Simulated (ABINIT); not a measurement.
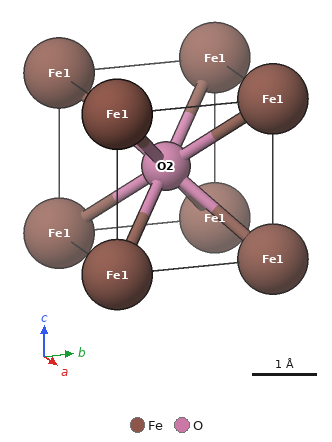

*The structure (ball-and-stick view of the cell of the calculation, seen slightly off an axis; atoms are numbered from 1 in the order of the input). An atom can appear more than once, as a periodic image.*

Near neighbours in the periodic cell (some may lie outside the picture): Fe has 8 O at 2.26 Å; O has 8 Fe at 2.26 Å.

## Hubbard response calculation of FeO (part 1 of 3)

System: FeO (2 atoms in the cell).
Method: Kohn-Sham DFT of a periodic cell, LDA-PZ, DFT+U, JTH PAW LDA v2.0, spin-polarised (ABINIT 10.8.3).

The structure was built on a prototype by a generator; it need not be a known phase.

Input:
```
# Datasets
ndtset 2

# Pseudopotentials
pp_dirpath "./"
pseudos "Fe.LDA_PW-JTH.xml, O.LDA_PW-JTH.xml"

# Structure
structure "poscar:POSCAR"
natom 2

# Plane-wave basis
ecut 22.0
pawecutdg 44.0

# k points
kptopt 2
ngkpt 5 5 5
nshiftk 1
shiftk 0.0 0.0 0.0

# Exchange and correlation
ixc -1009

# Bands and occupations
nband 16
occopt 3
tsmear 0.05 eV

# Spin
nsppol 2
spinat
     0.0000000000     0.0000000000     3.0000000000
     0.0000000000     0.0000000000     0.0000000000
nsym 1

# DFT+U
usepawu 1
lpawu 2 -1
upawu 2.0 0.0 eV
jpawu 0.0 0.0 eV
dmatpuopt 1

# SCF cycle
nstep 120
tolvrs 1.0e-9

# Output
prteig 0
prtebands 0
prtden 0
prtwf 0

# Linear response
irdwfk 1
macro_uj 4
pawujat 1
pawujv1 -0.1 eV
pawujv2 0.1 eV
```

File POSCAR:
```
FeO
1.0
    2.6124696300      0.0000000000      0.0000000000
    0.0000000000      2.6124696300      0.0000000000
    0.0000000000      0.0000000000      2.6124696300
Fe O
1 1
Direct
    0.0000000000      0.0000000000      0.0000000000  Fe
    0.5000000000      0.5000000000      0.5000000000  O
```

File gs.abi:
```
# Pseudopotentials
pp_dirpath "./"
pseudos "Fe.LDA_PW-JTH.xml, O.LDA_PW-JTH.xml"

# Structure
structure "poscar:POSCAR"
natom 2

# Plane-wave basis
ecut 22.0
pawecutdg 44.0

# k points
kptopt 2
ngkpt 5 5 5
nshiftk 1
shiftk 0.0 0.0 0.0

# Exchange and correlation
ixc -1009

# Bands and occupations
nband 16
occopt 3
tsmear 0.05 eV

# Spin
nsppol 2
spinat
     0.0000000000     0.0000000000     3.0000000000
     0.0000000000     0.0000000000     0.0000000000
nsym 1

# DFT+U
usepawu 1
lpawu 2 -1
upawu 2.0 0.0 eV
jpawu 0.0 0.0 eV
dmatpuopt 1

# SCF cycle
nstep 120
tolvrs 1.0e-9

# Output
prteig 0
prtebands 0
prtden 0
```

Machine: 1 thread of Intel Xeon (Sapphire Rapids), 32 GiB of memory available, shared host.

Run as:
```bash
abinit gs.abi > log 2>&1
ln -s gso_WFK runi_DS1_WFK
ln -s gso_WFK runi_DS2_WFK
abinit run.abi > log 2>&1
lruj runo_DS1_LRUJ.nc runo_DS2_LRUJ.nc > lruj.log 2>&1
```

The program's output:
```
.Version 10.8.3 of ABINIT
 DATASET    1 : space group P1 (#  1); Bravais aP (primitive triclinic)
================================================================================
 Values of the parameters that define the memory need for DATASET  1.
     intxc =       0    ionmov =       0      iscf =      17    lmnmax =      18
     lnmax =       6     mgfft =      24  mpssoang =       3    mqgrid =    3001
     natom =       2  nloc_mem =       2    nspden =       2   nspinor =       1
    nsppol =       2      nsym =       1    n1xccc =       1    ntypat =       2
    occopt =       3   xclevel =       1
       mpw =         606          nfft =       13824          nkpt =          63
 PAW method is used; the additional fine FFT grid is defined by:
   mgfftf=        30    nfftf =     27000
================================================================================
================================================================================

 DATASET    2 : space group P1 (#  1); Bravais aP (primitive triclinic)
================================================================================
 Values of the parameters that define the memory need for DATASET  2.
     intxc =       0    ionmov =       0      iscf =      17    lmnmax =      18
     lnmax =       6     mgfft =      24  mpssoang =       3    mqgrid =    3001
     natom =       2  nloc_mem =       2    nspden =       2   nspinor =       1
    nsppol =       2      nsym =       1    n1xccc =       1    ntypat =       2
    occopt =       3   xclevel =       1
       mpw =         606          nfft =       13824          nkpt =          63
 PAW method is used; the additional fine FFT grid is defined by:
   mgfftf=        30    nfftf =     27000
================================================================================
================================================================================

--------------------------------------------------------------------------------
------------- Echo of variables that govern the present computation ------------
--------------------------------------------------------------------------------
 -outvars: echo values of preprocessed input variables --------
            acell      1.0000000000E+00  1.0000000000E+00  1.0000000000E+00 Bohr
              amu      5.58470000E+01  1.59994000E+01
         atvshift1      -0.00367   -0.00367   -0.00367   -0.00367   -0.00367
                         0.00367    0.00367    0.00367    0.00367    0.00367
                         0.00000    0.00000    0.00000    0.00000    0.00000
                         0.00000    0.00000    0.00000    0.00000    0.00000
         atvshift2       0.00367    0.00367    0.00367    0.00367    0.00367
                        -0.00367   -0.00367   -0.00367   -0.00367   -0.00367
                         0.00000    0.00000    0.00000    0.00000    0.00000
                         0.00000    0.00000    0.00000    0.00000    0.00000
           diemix      4.50000000E-01
        dmatpuopt           1
             ecut      2.20000000E+01 Hartree
           irdwfk           1
                       outvar_i_n : Printing only first  50 k-points.
              ixc       -1009
           jdtset        1    2
                       outvar_i_n : Printing only first  50 k-points.
           kptopt           2
         kptrlatt        5    0    0      0    5    0      0    0    5
          kptrlen      2.46842606E+01
            lpawu           2      -1
         macro_uj        4
            natom           2
            nband          16
        natvshift        5
           ndtset           2
            ngfft          24      24      24
          ngfftdg          30      30      30
             nkpt          63
           nspden           2
           nsppol           2
            nstep         120
             nsym           1
           ntypat           2
                       prtocc : prtvol=0, do not print more k-points.
                       1.000000  1.000000  1.000000  1.000000  1.000000  1.000000
                       1.000000  1.000000  1.000000  1.000000  1.000000  0.000000
                       0.000000  0.000000  0.000000  0.000000
                       1.000000  1.000000  1.000000  1.000000  1.000000  1.000000
                       1.000000  1.000000  1.000000  1.000000  1.000000  0.000000
                       0.000000  0.000000  0.000000  0.000000
                       1.000000  1.000000  1.000000  1.000000  1.000000  1.000000
                       1.000000  1.000000  1.000000  1.000000  1.000000  0.000000
                       0.000000  0.000000  0.000000  0.000000
                       1.000000  1.000000  1.000000  1.000000  1.000000  1.000000
                       1.000000  1.000000  1.000000  1.000000  1.000000  0.000000
                       0.000000  0.000000  0.000000  0.000000
                       1.000000  1.000000  1.000000  1.000000  1.000000  1.000000
                       1.000000  1.000000  1.000000  1.000000  1.000000  0.000000
                       0.000000  0.000000  0.000000  0.000000
                       1.000000  1.000000  1.000000  1.000000  1.000000  1.000000
                       1.000000  1.000000  1.000000  1.000000  1.000000  0.000000
                       0.000000  0.000000  0.000000  0.000000
                       1.000000  1.000000  1.000000  1.000000  1.000000  1.000000
                       1.000000  1.000000  1.000000  1.000000  1.000000  0.000000
                       0.000000  0.000000  0.000000  0.000000
                       1.000000  1.000000  1.000000  1.000000  1.000000  1.000000
                       1.000000  1.000000  1.000000  1.000000  1.000000  0.000000
                       0.000000  0.000000  0.000000  0.000000
                       1.000000  1.000000  1.000000  1.000000  1.000000  1.000000
                       1.000000  1.000000  1.000000  1.000000  1.000000  0.000000
                       0.000000  0.000000  0.000000  0.000000
                       1.000000  1.000000  1.000000  1.000000  1.000000  1.000000
                       1.000000  1.000000  1.000000  1.000000  1.000000  0.000000
                       0.000000  0.000000  0.000000  0.000000
                       1.000000  1.000000  1.000000  1.000000  1.000000  1.000000
                       1.000000  1.000000  1.000000  1.000000  1.000000  0.000000
                       0.000000  0.000000  0.000000  0.000000
                       1.000000  1.000000  1.000000  1.000000  1.000000  1.000000
                       1.000000  1.000000  1.000000  1.000000  1.000000  0.000000
                       0.000000  0.000000  0.000000  0.000000
                       1.000000  1.000000  1.000000  1.000000  1.000000  1.000000
                       1.000000  1.000000  1.000000  1.000000  1.000000  0.000000
                       0.000000  0.000000  0.000000  0.000000
                       1.000000  1.000000  1.000000  1.000000  1.000000  1.000000
                       1.000000  1.000000  1.000000  1.000000  1.000000  0.000000
                       0.000000  0.000000  0.000000  0.000000
                       1.000000  1.000000  1.000000  1.000000  1.000000  1.000000
                       1.000000  1.000000  1.000000  1.000000  1.000000  0.000000
                       0.000000  0.000000  0.000000  0.000000
                       1.000000  1.000000  1.000000  1.000000  1.000000  1.000000
                       1.000000  1.000000  1.000000  1.000000  1.000000  0.000000
                       0.000000  0.000000  0.000000  0.000000
                       1.000000  1.000000  1.000000  1.000000  1.000000  1.000000
                       1.000000  1.000000  1.000000  1.000000  1.000000  0.000000
                       0.000000  0.000000  0.000000  0.000000
                       1.000000  1.000000  1.000000  1.000000  1.000000  1.000000
                       1.000000  1.000000  1.000000  1.000000  1.000000  0.000000
                       0.000000  0.000000  0.000000  0.000000
                       1.000000  1.000000  1.000000  1.000000  1.000000  1.000000
                       1.000000  1.000000  1.000000  1.000000  1.000000  0.000000
                       0.000000  0.000000  0.000000  0.000000
                       1.000000  1.000000  1.000000  1.000000  1.000000  1.000000
                       1.000000  1.000000  1.000000  1.000000  1.000000  0.000000
                       0.000000  0.000000  0.000000  0.000000
                       1.000000  1.000000  1.000000  1.000000  1.000000  1.000000
                       1.000000  1.000000  1.000000  1.000000  1.000000  0.000000
                       0.000000  0.000000  0.000000  0.000000
                       1.000000  1.000000  1.000000  1.000000  1.000000  1.000000
                       1.000000  1.000000  1.000000  1.000000  1.000000  0.000000
                       0.000000  0.000000  0.000000  0.000000
                       1.000000  1.000000  1.000000  1.000000  1.000000  1.000000
                       1.000000  1.000000  1.000000  1.000000  1.000000  0.000000
                       0.000000  0.000000  0.000000  0.000000
                       1.000000  1.000000  1.000000  1.000000  1.000000  1.000000
                       1.000000  1.000000  1.000000  1.000000  1.000000  0.000000
                       0.000000  0.000000  0.000000  0.000000
                       1.000000  1.000000  1.000000  1.000000  1.000000  1.000000
                       1.000000  1.000000  1.000000  1.000000  1.000000  0.000000
                       0.000000  0.000000  0.000000  0.000000
                       1.000000  1.000000  1.000000  1.000000  1.000000  1.000000
                       1.000000  1.000000  1.000000  1.000000  1.000000  0.000000
                       0.000000  0.000000  0.000000  0.000000
                       1.000000  1.000000  1.000000  1.000000  1.000000  1.000000
                       1.000000  1.000000  1.000000  1.000000  1.000000  0.000000
                       0.000000  0.000000  0.000000  0.000000
                       1.000000  1.000000  1.000000  1.000000  1.000000  1.000000
                       1.000000  1.000000  1.000000  1.000000  1.000000  0.000000
                       0.000000  0.000000  0.000000  0.000000
                       1.000000  1.000000  1.000000  1.000000  1.000000  1.000000
                       1.000000  1.000000  1.000000  1.000000  1.000000  0.000000
                       0.000000  0.000000  0.000000  0.000000
                       1.000000  1.000000  1.000000  1.000000  1.000000  1.000000
                       1.000000  1.000000  1.000000  1.000000  1.000000  0.000000
                       0.000000  0.000000  0.000000  0.000000
                       1.000000  1.000000  1.000000  1.000000  1.000000  1.000000
                       1.000000  1.000000  1.000000  1.000000  1.000000  0.000000
                       0.000000  0.000000  0.000000  0.000000
                       1.000000  1.000000  1.000000  1.000000  1.000000  1.000000
                       1.000000  1.000000  1.000000  1.000000  1.000000  0.000000
                       0.000000  0.000000  0.000000  0.000000
                       1.000000  1.000000  1.000000  1.000000  1.000000  1.000000
                       1.000000  1.000000  1.000000  1.000000  1.000000  0.000000
                       0.000000  0.000000  0.000000  0.000000
                       1.000000  1.000000  1.000000  1.000000  1.000000  1.000000
                       1.000000  1.000000  1.000000  1.000000  1.000000  0.000000
                       0.000000  0.000000  0.000000  0.000000
                       1.000000  1.000000  1.000000  1.000000  1.000000  1.000000
                       1.000000  1.000000  1.000000  1.000000  1.000000  0.000000
                       0.000000  0.000000  0.000000  0.000000
                       1.000000  1.000000  1.000000  1.000000  1.000000  1.000000
                       1.000000  1.000000  1.000000  1.000000  1.000000  0.000000
                       0.000000  0.000000  0.000000  0.000000
                       1.000000  1.000000  1.000000  1.000000  1.000000  1.000000
                       1.000000  1.000000  1.000000  1.000000  1.000000  0.000000
                       0.000000  0.000000  0.000000  0.000000
                       1.000000  1.000000  1.000000  1.000000  1.000000  1.000000
                       1.000000  1.000000  1.000000  1.000000  1.000000  0.000000
                       0.000000  0.000000  0.000000  0.000000
                       1.000000  1.000000  1.000000  1.000000  1.000000  1.000000
                       1.000000  1.000000  1.000000  1.000000  1.000000  0.000000
                       0.000000  0.000000  0.000000  0.000000
                       1.000000  1.000000  1.000000  1.000000  1.000000  1.000000
                       1.000000  1.000000  1.000000  1.000000  1.000000  0.000000
                       0.000000  0.000000  0.000000  0.000000
                       1.000000  1.000000  1.000000  1.000000  1.000000  1.000000
                       1.000000  1.000000  1.000000  1.000000  1.000000  0.000000
                       0.000000  0.000000  0.000000  0.000000
                       1.000000  1.000000  1.000000  1.000000  1.000000  1.000000
                       1.000000  1.000000  1.000000  1.000000  1.000000  0.000000
                       0.000000  0.000000  0.000000  0.000000
                       1.000000  1.000000  1.000000  1.000000  1.000000  1.000000
                       1.000000  1.000000  1.000000  1.000000  1.000000  0.000000
                       0.000000  0.000000  0.000000  0.000000
                       1.000000  1.000000  1.000000  1.000000  1.000000  1.000000
                       1.000000  1.000000  1.000000  1.000000  1.000000  0.000000
                       0.000000  0.000000  0.000000  0.000000
                       1.000000  1.000000  1.000000  1.000000  1.000000  1.000000
                       1.000000  1.000000  1.000000  1.000000  1.000000  0.000000
                       0.000000  0.000000  0.000000  0.000000
                       1.000000  1.000000  1.000000  1.000000  1.000000  1.000000
                       1.000000  1.000000  1.000000  1.000000  1.000000  0.000000
```

The ABINIT run behind this (2 atoms in its input) took 86 s of wall time on one thread of Intel Xeon Platinum 8488C (Sapphire Rapids). The machine was shared with other jobs.
